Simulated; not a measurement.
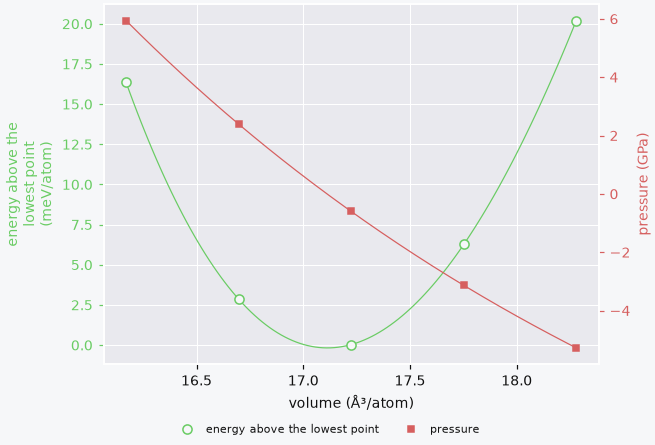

The picture above shows the energy above the lowest point and pressure against volume for SrO, space group Fm-3m (No. 225) (one of a set of cubic test structures, which need not be the stable phase).

Method: equation of state of a cubic crystal from periodic Kohn-Sham density functional theory without spin, third-order Birch-Murnaghan fit to the free energies; pressure corrected for the finite basis (development build). Level: HSE06.

structure type rock salt; atoms in cell 2; space group number 225; lattice centring face-centred primitive; k mesh 4×4×4; occupation method Fermi–Dirac; occupation width 0.05 eV; wave cutoff 420 eV; datasets soft-1 PAW; density tolerance 1e-10 eV; bands 12; density cutoff ratio 4; search for lower states default; exchange singularity regularized.

What equilibrium volume and bulk modulus follow from the curve?

A third-order Birch–Murnaghan fit gives V0 = 17.11 Å³/atom, B0 = 92.3 GPa and B′ = 4.3.

How does the pressure vary with volume?

It falls from 5.9 GPa at volume 16.17 Å³/atom to −5.3 GPa at 18.28 Å³/atom, and changes sign near 17.12 Å³/atom.
